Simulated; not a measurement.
# HfB: single-point calculation

The run: single-point calculation of HfB (Fm-3m, 2 atoms in the cell). Method and program: DFT, PBE, plane waves, PAW, no spin polarisation.

The structure was built on a prototype by a generator; it need not be a known phase. Some settings of this run were made unusual or wrong on purpose.

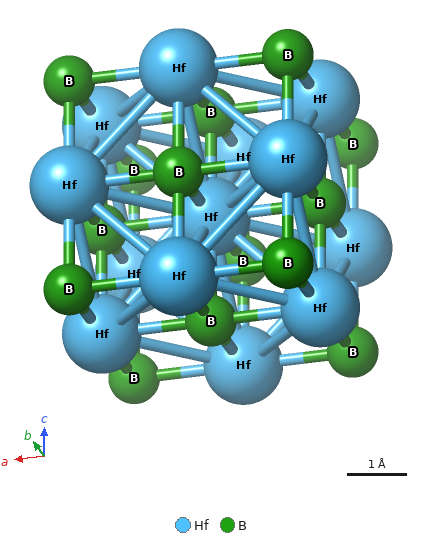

*The input geometry (ball-and-stick view of the cell 4 times as large as that of the calculation, set on its symmetry axes, seen at an oblique angle).*

Near neighbours in the crystal (not all of them lie inside the picture): Hf has 6 B at 1.93 Å and 12 Hf at 2.73 Å; B has 6 Hf at 1.93 Å.

## Input file
```yaml
crystal:
  lattice:
    - [2.73440829, 0.0, 0.0]
    - [0.0, 3.86703728, 0.0]
    - [1.36720414, 1.93351864, 1.36720414]
  atoms:
    - { symbol: Hf, position: [0.0, 0.5, 0.0] }
    - { symbol: B, position: [0.0, 0.0, 0.0] }
basis:
  ecutwfc: 420
kpoints:
  mp_grid: { grid: [10, 7, 20] }
hamiltonian:
  xc: pbe
scf:
  occupations: { method: gaussian, width: 0.1 }
  max_iter: 75
output:
  forces: true
  eigenvalues: true
  stress: true
```

Run on 2 threads of Arm Neoverse V1, 24 GiB of memory available, shared host.

Run as:
```bash
dft run input.yaml --threads 2 --pin off --max-ram 5632MiB --backend cpu --events-out ev --progress --plain --runs-dir out
```

## Output
```
Warning: crystal.symmetry: narrowed to the stabiliser of the k-point mesh — unitary ops 48 → 4; excluded 44 operations that carry a point of the 10×7×20 mesh (shift [0, 0, 0]) off the mesh (the run samples exactly the mesh kpoints.mp_grid names, as under crystal.symmetry.detect: false, and its converged state has the mesh's symmetry, not the crystal's; ε∞, the Born charges and the force constants of a linear response (`dielectric:` by the response, `phonons.method: dfpt`) are averaged over those of the crystal's operations that the state keeps within a tolerance, where `mesh_tensors`, `unaveraged_element` or `gamma_mean_max_change_ev_ang2` stands beside them; a row that `dielectric.field_direction` solves alone is averaged likewise, with nothing beside; a Γ-centred mesh of equal divisions is mapped onto itself by every operation and keeps the whole group, as does a half-shifted one under kpoints.further_shifts: images)
Engine: dft, aarch64-unknown-linux-gnu
Pseudopotentials: kind: paw
Pseudopotential: Hf, paw, valence charge 26, recommended cutoff 420 eV (normal), Hf.paw
Pseudopotential: B, paw, valence charge 3, recommended cutoff 420 eV (normal), B.paw
Functional definition: PBE
  parameter kappa = 0.804
  parameter beta = 0.06672455060314922
  exchange = pbe_x(kappa = kappa, mu = beta*pi^2/3)
  correlation = pbe_c(beta = beta)
Crystal: 2 atoms, lattice volume = 14.457 Å³
Basis set: ecut = 420 eV, 283 PW (Γ), exchange–correlation on 40×54×40 points (8 copies of the dense FFT grid, shifted against one another)
Bands: 19, of which v1, the nominal top of the filled ones, is band 15 counted from 1 (14 counted from 0)
Symmetry: 4 space group operations
k-points: 391 of 1400
Non-local potential: Hf, projectors of the file, l = 0: 3, l = 1: 2, l = 2: 2, l = 3: 3
Non-local potential: B, projectors of the file, l = 0: 2, l = 1: 2, l = 2: 1
PAW form: soft (Blöchl's): semilocal exchange-correlation on the pseudo side does not see the compensation charge
PAW one-centre angular grid: Hf, 590 points (default); XC on 64 Gauss nodes
PAW one-centre angular grid: B, 110 points (default); XC on 64 Gauss nodes
Initial density: superposition of atomic densities (neutral atoms: chi_scale 0, normalization atom), corrected by the library's trained network
Initial wavefunctions: pseudopotential atomic-orbital guess
Functional: x = pbe(κ = 0.804, μ = 0.2195149727645171), c = pbe(β = 0.06672455060314922)
SCF iter   1: F=—  HF=-15868.485266 eV  |F-HF|=—  |Δ(HF+E_count)|=         —  Δρ=4.75e-2  dr2=2.34e-1  ethr=1.77e-3  ⟨swp⟩=5.5  Hψ=37595  notcnv=0
preconditioner: auto → none  [metal: Δε(μ)=0.008 eV  Ē_g=21.156 eV  σ=0.100 eV  W_gap=0.05  n_scr=8 (ndim 8)  ℏωp=50.7 eV  f_vac=0.000  D(μ)=1.04/eV (n_scr^D=14)  sad-step TF]
SCF iter   2: F=—  HF=-15868.457134 eV  |F-HF|=—  |Δ(HF+E_count)|=   2.81e-2  Δρ=2.42e-2  dr2=6.32e-2  ethr=8.06e-4  ⟨swp⟩=2.1  Hψ=12199  notcnv=0  defer=120
SCF iter   3: F=—  HF=-15868.463826 eV  |F-HF|=—  |Δ(HF+E_count)|=   6.69e-3  Δρ=5.10e-3  dr2=2.87e-3  ethr=2.18e-4  ⟨swp⟩=2.0  Hψ=14613  notcnv=0  defer=120
SCF iter   4: F=—  HF=-15868.454248 eV  |F-HF|=—  |Δ(HF+E_count)|=   9.58e-3  Δρ=2.03e-3  dr2=2.72e-4  ethr=9.88e-6  ⟨swp⟩=3.1  Hψ=15853  notcnv=0  defer=120
SCF iter   5: F=—  HF=-15868.455638 eV  |F-HF|=—  |Δ(HF+E_count)|=   1.39e-3  Δρ=5.82e-4  dr2=2.79e-5  ethr=9.39e-7  ⟨swp⟩=2.1  Hψ=13927  notcnv=0  defer=126
SCF iter   6: F=—  HF=-15868.455649 eV  |F-HF|=—  |Δ(HF+E_count)|=   1.05e-5  Δρ=9.77e-5  dr2=8.28e-7  ethr=9.61e-8  ⟨swp⟩=2.2  Hψ=13127  notcnv=0  defer=126
SCF iter   7: F=-15868.455650 eV  HF=-15868.455650 eV  |F-HF|=1.01e-9  |Δ(HF+E_count)|=   1.67e-6  Δρ=1.09e-5  dr2=5.40e-9  ethr=3.45e-10  ⟨swp⟩=9.8  Hψ=47487  notcnv=0
SCF 1 converged in 7 iterations: F = -15868.455650 eV  dr2 = 5.40e-9
  greatest PAW one-centre occupation: 0.998 electrons in one spin orbital (limit 2), on the Hf atom at site 0 (counted from 0), in its partial waves of l = 0
```

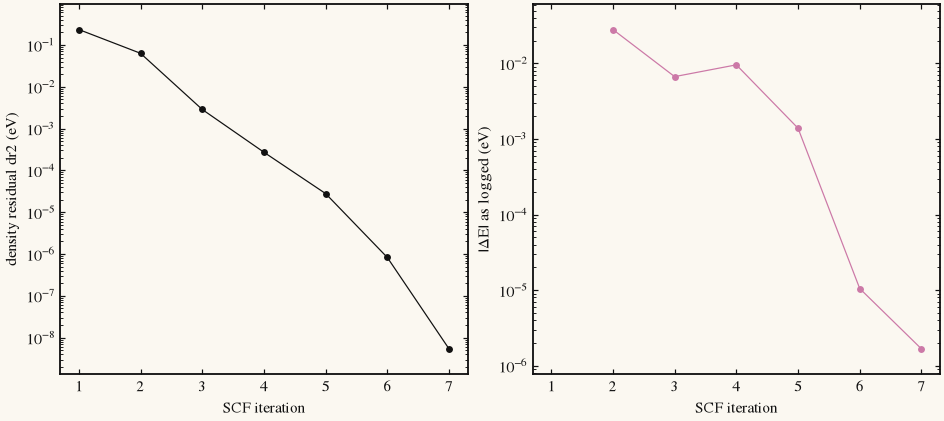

*Convergence of the self-consistent field: density residual dr2 and size of the energy change against the SCF iteration.*

The residual falls at every step.

```
SCF converged after 7 iterations
Free energy (F): -15868.455650 eV
Harris-Foulkes:  -15868.455650 eV  (|F-HF|=1.01e-9)
Internal energy: -15868.449963 eV  (E = F + TS)
E sigma→0 (E₀):  -15868.452807 eV
Entropy (-TS):   -0.005687 eV (-2.844 meV/atom)
Fermi energy:    34.695358 eV
--- Per-component energies (eV) ---
  E_band       = 569.286340
  E_kinetic    = 536.247982
  E_local      = -3490.944092  (includes V_loc(G=0)·N_el)
  E_nonlocal   = -1220.097375
  E_hartree    = 1846.352617
  E_xc         = -352.690605
  E_vxc        = -331.206836  (∫ρ·V_xc dr)
  E_paw        = -7023.441814  (= ΣΔE_a)
  E_vpaw       = 1382.575834  (= ΣTr[D̂ρ^β])
  E_aug_tail   = -0.000005  (compensation charges beyond the density's cutoff)
  E_ewald      = -6163.876670
  E_smearing   = -0.005687  (= −TS)
  E_closure    = 0.000000  (closes the sum)
  Σ components = -15868.455650   (vs F -15868.455650, Δ=0.00e0)
--- Forces (eV/Å), atoms counted from 1 ---
  atom   1  Hf    -0.00000000     0.00000000     0.00000000
  atom   2  B      0.00000000     0.00000000     0.00000000
  max |Σ_I F_I| component: 9.86e-32 eV/Å
--- Stress (GPa, compression-positive) ---
      366.536467       0.000000       0.000000
        0.000000     364.458381      -0.195990
        0.000000      -0.195990     364.885033
  P = ⅓ Tr σ = 365.2933 GPa (3652.933 kbar)
--- Band table (eV; the first three rows and the last of 391) ---
  k-point 0: bands = ["-24.5803", "7.7742", "7.7777", "7.7802", "23.6665", "25.6172", "25.6177", "25.6187", "25.7160", "26.1246", "26.1250", "26.1261", "36.1162", "36.1196", "36.1206", "40.0728", "40.0749", "40.1577", "40.1598"]
  k-point 1: bands = ["-24.5518", "7.5025", "7.7080", "7.7784", "24.0824", "25.6148", "25.6326", "25.6342", "25.7266", "26.0997", "26.1108", "26.1226", "35.5133", "35.9484", "36.3114", "37.2516", "38.8501", "40.6368", "42.1146"]
  k-point 2: bands = ["-24.4724", "6.8295", "7.4927", "7.7702", "25.1587", "25.6080", "25.6754", "25.6790", "25.7620", "26.0473", "26.0716", "26.1139", "34.4088", "34.8300", "34.9466", "36.8753", "39.4744", "41.5290", "44.2618"]
  k-point 390: bands = ["-24.1199", "4.1300", "7.3856", "7.4289", "25.5672", "25.8281", "25.8387", "26.0056", "26.0206", "26.0248", "26.1274", "27.1456", "30.8091", "31.0268", "34.6548", "43.7746", "44.3283", "46.0572", "47.3462"]
```

## What the run reported

```tsv
quantity	value
outcome	converged
space group (tolerance 0.01 Å)	Fm-3m (225)
electrons treated	29
free energy	−15868.4557 eV
Fermi energy	34.695 eV
gap on the k-point mesh	none (metallic)
pressure	365.29 GPa
largest force (length of the vector)	under 0.001 eV/Å
wall time	4.5 s (CPU time 8.7 s)
peak memory	0.38 GiB
```

The input was spoiled on purpose: a lattice far too small (`crystal.lattice`). The atoms are squeezed together and the pressure is enormous. The run converged all the same; its numbers are those of the faulty input and shouldn't be used. Warnings of the run: the k-point mesh lowers the symmetry that the run can use.
